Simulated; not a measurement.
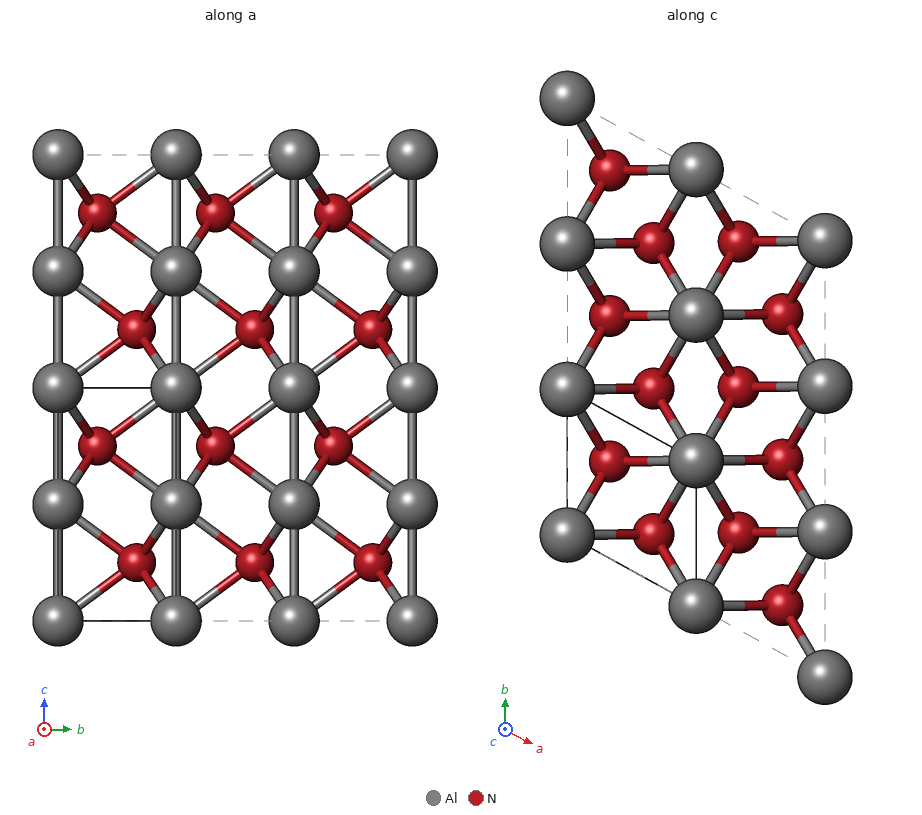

We look at a ball-and-stick model of the crystal along the a axis and along the c axis. A 2×3×2 array of cells is drawn; the unit cell has the solid edges.

AlN, a = 2.83 Å, b = 2.80 Å, c = 4.84 Å, α = 90.00°, β = 90.00°, γ = 118.90°.

All computed values are from DFT, HSE06, plane waves, PAW. Settings: cutoff 420 eV, a 9×9×4 k-point grid, no spin polarisation.

Is it conducting or gapped at this level?

Answer. An insulator at this level, with a gap of 6.24 eV, indirect; the smallest direct gap is 6.62 eV.

Which way would the volume go on relaxing?

Answer. The computed pressure is -1.5 GPa (stretched: it would shrink). The stress isn't hydrostatic: its largest component is 5.8 GPa in size.

The structure comes from a structure type filled with these elements by a generator (whether the compound takes this form wasn't checked). The cell was then strained or its atoms displaced on purpose. It was run through an electronic-structure code as a DFT input.

The HSE06 single point behind this (4 atoms in its input) took 33 s (wall time) on 4 threads of Arm Neoverse V2. The command was `dft run input.yaml --threads 4 --pin off --max-ram 3686MiB --backend cpu --events-out ev --progress --plain --runs-dir out`. The host was shared, and the program was a development build.
